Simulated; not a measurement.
```yaml
crystal:
  lattice:
    - [5.65309, 0.00000, 0.00000]
    - [0.00000, 5.65309, 0.00000]
    - [0.00000, 0.00000, 11.30619]
  atoms:
    - { symbol: Gd, position: [0.00000, 0.00000, 0.00000] }
    - { symbol: Br, position: [0.50000, 0.00000, 0.00000] }
    - { symbol: Br, position: [0.00000, 0.00000, 0.25000] }
    - { symbol: Br, position: [0.00000, 0.50000, 0.00000] }
    - { symbol: Gd, position: [0.00000, 0.00000, 0.50000] }
    - { symbol: Br, position: [0.50000, 0.00000, 0.50000] }
    - { symbol: Br, position: [0.00000, 0.00000, 0.75000] }
    - { symbol: Br, position: [0.00000, 0.50000, 0.50000] }
```

Space group Pm-3m (the run itself found P4/mmm); started from the ReO3 prototype, which need not be the ambient phase; spin-polarised.

Theory: DFT PBE, scalar-relativistic, plane waves, PAW.

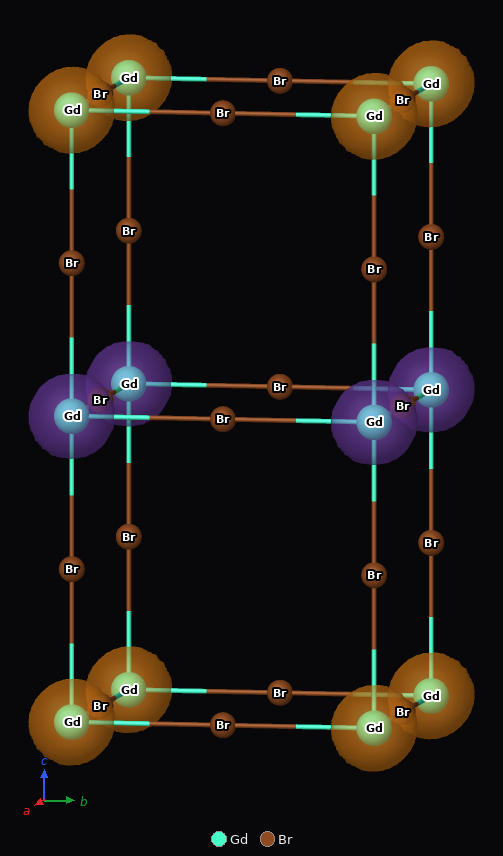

GdBr3. Isosurfaces of the magnetisation density (up minus down) at +0.5 (orange) and −0.5 e/Å³ (purple), seen slightly off an axis. Sticks mark near contacts.

Core electrons are frozen (PAW), and the valence fields are smoothed inside the atomic spheres.

Q: Describe the spin distribution.

A: The largest spin moments sit on Gd: +6.9 μB and −6.9 μB in one cell of 8 atoms: antiferromagnetic in this solution, which needn't be the ground state, with some nearest magnetic neighbours parallel and some opposed. The cell of the calculation (8 atoms) carries 0.0 μB of net spin moment.

Timing: the PBE single point behind this (8 atoms in its input) needed 23 s of wall time on 2 threads of Arm Neoverse V2, with a peak memory of 0.95 GiB. The command was `dft run input.yaml --threads 2 --pin off --max-ram 2662MiB --backend cpu --events-out ev --progress --plain --runs-dir out`. The host was shared with other jobs. The program was a development build.
